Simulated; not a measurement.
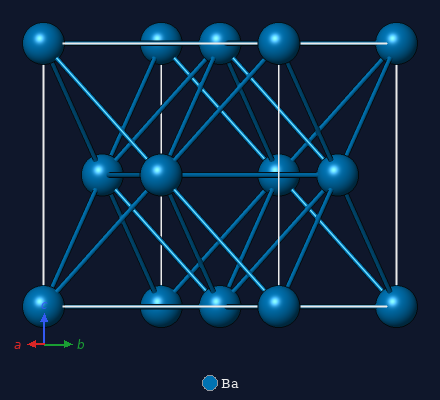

Ba (Fm-3m, No. 225): a calculation's starting geometry; the starting structure was generated, so it need not be a known form of this composition.

```cif
data_structure
_symmetry_space_group_name_H-M 'P 1'
_symmetry_Int_Tables_number 1
_cell_length_a 6.1622
_cell_length_b 6.1622
_cell_length_c 6.1622
_cell_angle_alpha 90.000
_cell_angle_beta 90.000
_cell_angle_gamma 90.000
_cell_volume 234.00
loop_
_atom_site_label
_atom_site_type_symbol
_atom_site_fract_x
_atom_site_fract_y
_atom_site_fract_z
_atom_site_occupancy
Ba1 Ba 0.00000 0.00000 0.00000 1
Ba2 Ba 0.00000 0.50000 0.50000 1
Ba3 Ba 0.50000 0.00000 0.50000 1
Ba4 Ba 0.50000 0.50000 0.00000 1
```

Q: What will a HAADF-like image along [210] show? Simulation: incoherent imaging, intensity Z^1.7 per atom, probe width 0.79 Å, thin sample. The probe carries 25 % of its weight in a tail 2.5 times as wide. A slight drift and the speckle of an amorphous layer were added.

A: The columns repeat on a rectangular net of 1.38 × 3.08 Å (plane group p2mm). All columns are alike (Ba). The shortest distance between visible columns is 1.38 Å in projection. Along the beam the structure repeats every 13.78 Å (by the cell; the image doesn't show it).

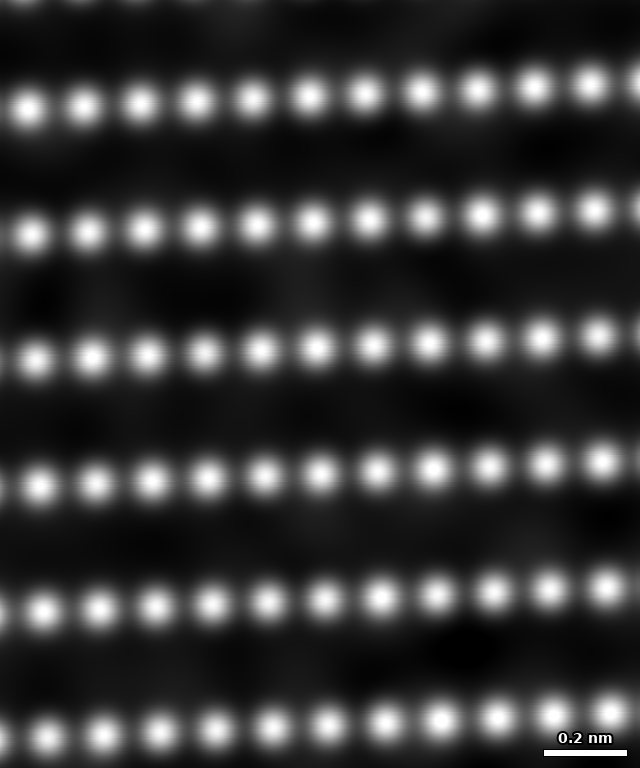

The simulated image.

Time and hardware: the calculation behind this took 1.1 s on 2 threads of Intel Xeon 6975P-C (Granite Rapids). Command: `dft run input.yaml --threads 2 --pin off --max-ram 5120MiB --backend cpu --events-out ev --progress --plain --runs-dir out`. The host was shared, so the time is rough. The program was a development build.
